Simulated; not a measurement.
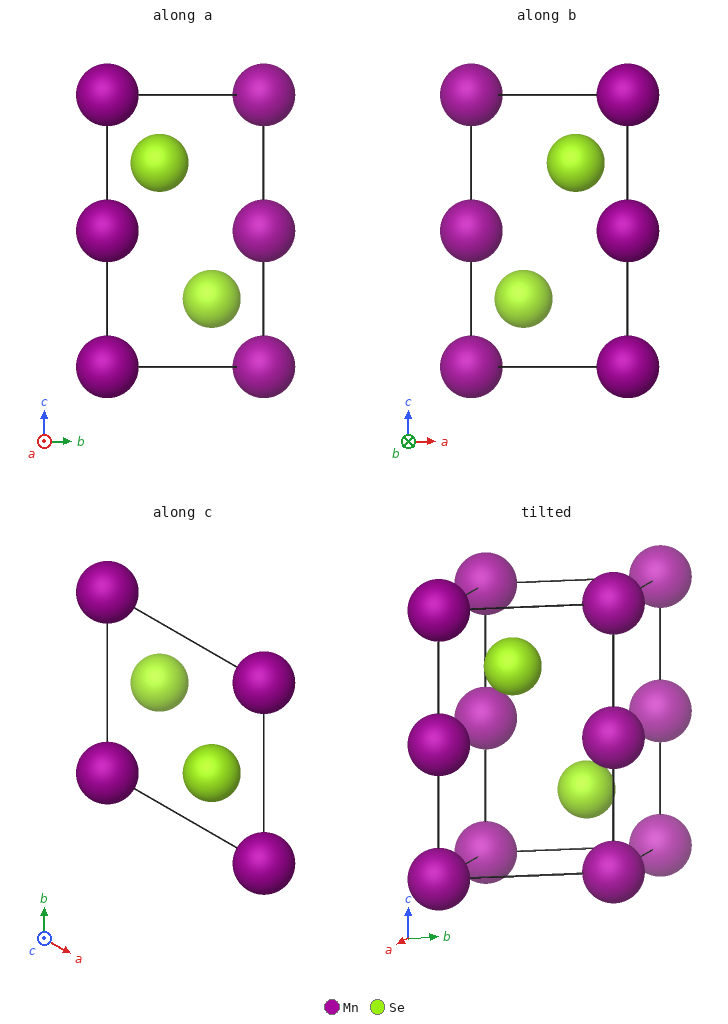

Crystal structure, spheres-only style, seen along the a axis, along the b axis, along the c axis and slightly off an axis. The parallelepiped is the conventional unit cell.

Lattice parameters: a = 3.760 Å, b = 3.760 Å, c = 5.657 Å, α = 90.00°, β = 90.00°, γ = 120.00°. Put a along x and b in the xy plane.

Give the atomic positions as a POSCAR file.

Answer.
```
Mn Se
1.0
     3.760    0.000    0.000
    -1.880    3.256    0.000
     0.000    0.000    5.657
Mn Se
2 2
Direct
  0.0000 0.0000 0.0000
  0.0000 0.0000 0.5000
  0.3333 0.6667 0.2500
  0.6667 0.3333 0.7500
```

The model was built from a structure type filled with these elements by a generator (whether the compound takes this form wasn't checked). Atoms and cell were optimised with DFT PBEsol, scalar-relativistic, plane waves, PAW.

The PBEsol cell relaxation behind this (4 atoms in its input) took 42 s of wall time on 4 threads of Arm Neoverse N1. The host was shared, so the time is rough. The program was a development build.
